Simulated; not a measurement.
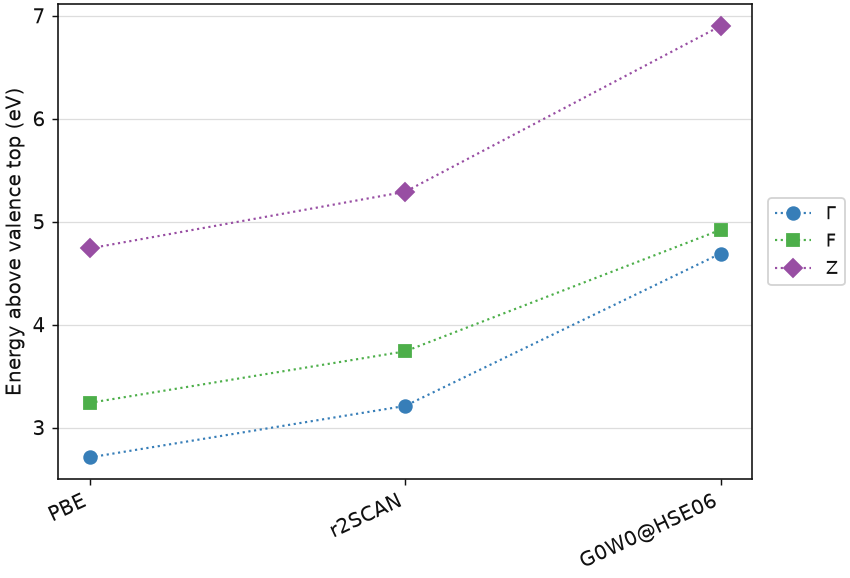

Lowest conduction level at each named k point, counted from the valence-band top at Γ, by several methods on one cell of AlGaN2 (ordered alloy on zincblende lattice), space group R3m, 4 atoms in the primitive cell, relaxed with r2SCAN; a = 3.135 Å, c = 15.360 Å (hexagonal axes). All runs are without spin-orbit coupling and carry no moments. In reduced coordinates of the cell that was run, F is (0.5, 0.5, 0) and Z is (0.5, 0.5, 0.5). The cell is at 5 GPa in PBE.

| method | program | Γ (eV) | F (eV) | Z (eV) |
| --- | --- | --- | --- | --- |
| PBE | unnamed code | 2.71 | 3.24 | 4.74 |
| r2SCAN | unnamed code | 3.21 | 3.74 | 5.29 |
| G0W0@HSE06 | unnamed code | 4.69 | 4.92 | 6.90 |

### What does G0W0@r2SCAN give? It was run as: r2SCAN, built-in PAW set, 6×6×6 k mesh, 500 eV cutoff, fixed occupations, G0W0 with empty bands 239, screening cutoff 180 eV and frequency treatment contour deformation.

It starts from r2SCAN, whose row gives 3.21 eV at Γ. G0W0@r2SCAN gives 4.36 eV at Γ, 4.60 eV at F and 6.56 eV at Z, which is +1.15 eV from r2SCAN at Γ.

### Does G0W0@r2SCAN shift these levels rigidly from r2SCAN?

The shifts are +1.15 eV at Γ, +0.86 eV at F and +1.27 eV at Z, and at points that aren't plotted +0.98 eV (L): over the named points that both runs hold, a spread of 0.41 eV on a mean of 1.07 eV, so one shift doesn't describe them.

### How do the methods rank at Γ?

From low to high: PBE 2.71, r2SCAN 3.21, G0W0@r2SCAN 4.36, G0W0@HSE06 4.69 eV.

Settings. PBE: built-in PAW set, 10×10×10 k mesh, 420 eV cutoff, Fermi-Dirac smearing of 0.02 eV. r2SCAN: built-in PAW set, 10×10×10 k mesh, 500 eV cutoff, fixed occupations. G0W0@HSE06: HSE06, built-in PAW set, 6×6×6 k mesh, 420 eV cutoff, fixed occupations, G0W0 with empty bands 239, screening cutoff 180 eV and frequency treatment contour deformation.

These are four of the 11 methods that were run on this cell. The cell was built by a generator and needn't be a form met in nature. r2SCAN, G0W0@r2SCAN and G0W0@HSE06: the PAW data sets were made with another functional. LDA, GGA and most meta-GGA functionals understate gaps. G0W0@r2SCAN and G0W0@HSE06: the filled d shell of Ga makes GW gaps converge slowly, so they lie under their value at the basis limit. G0W0@r2SCAN and G0W0@HSE06: the k mesh is thin for GW. In reduced coordinates of the cell that was run, L is (0.5, 0, 0). The GW values are at finite bands, cutoffs and mesh, short of the basis limit.

Timing: 4 timed runs behind this (inputs of 4 atoms) needed 8.4 s to 3.3 min of wall time each, on 2 threads of AMD EPYC 7R13 (Zen 3), where recorded, plus one NVIDIA H100 GPU for 2 of the runs. For example: PBE band structure, 8.4 s on 2 threads; r2SCAN single point, 13 s on 2 threads. Each time covers all that its run computed. Some hosts were shared, and the program was a development build.
